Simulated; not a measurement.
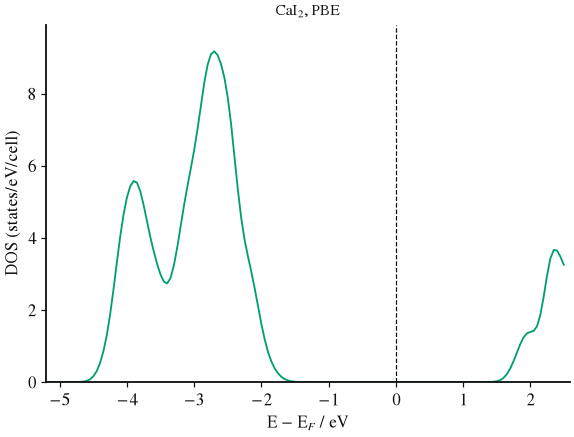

Density of states of CaI₂, space group P-3m1 (No. 164), 3 atoms in the cell, 1T (CdI2) bulk type, hydrostatic strain +1.0%. Computed with an electronic-structure code: DFT, PBE, plane waves, PAW, no spin polarisation, 6×6×4 k mesh, Fermi-Dirac smearing of 0.02 eV. Energies are counted from the Fermi level. The curve is built from the levels of the k mesh with Gaussians 0.3 eV wide, which also blur the band edges.

There is a gap; over the k points computed it is 3.54 eV (indirect; the smallest direct gap is 4.15 eV). The upper group of valence states starts about 2.6 eV under the valence-band top (which lies at −1.8 eV on this axis), with a gap beneath it; it holds about 12 electrons a cell. Within the window shown, the tallest peak of the filled states lies 0.9 eV under the valence-band top, at about 9.2 states per eV and cell.

Spin-orbit coupling is left out, which matters for I.

Run time: the PBE single point behind this (3 atoms in its input) took 1.9 s of wall time on 4 threads (processor not recorded). The program was a development build.
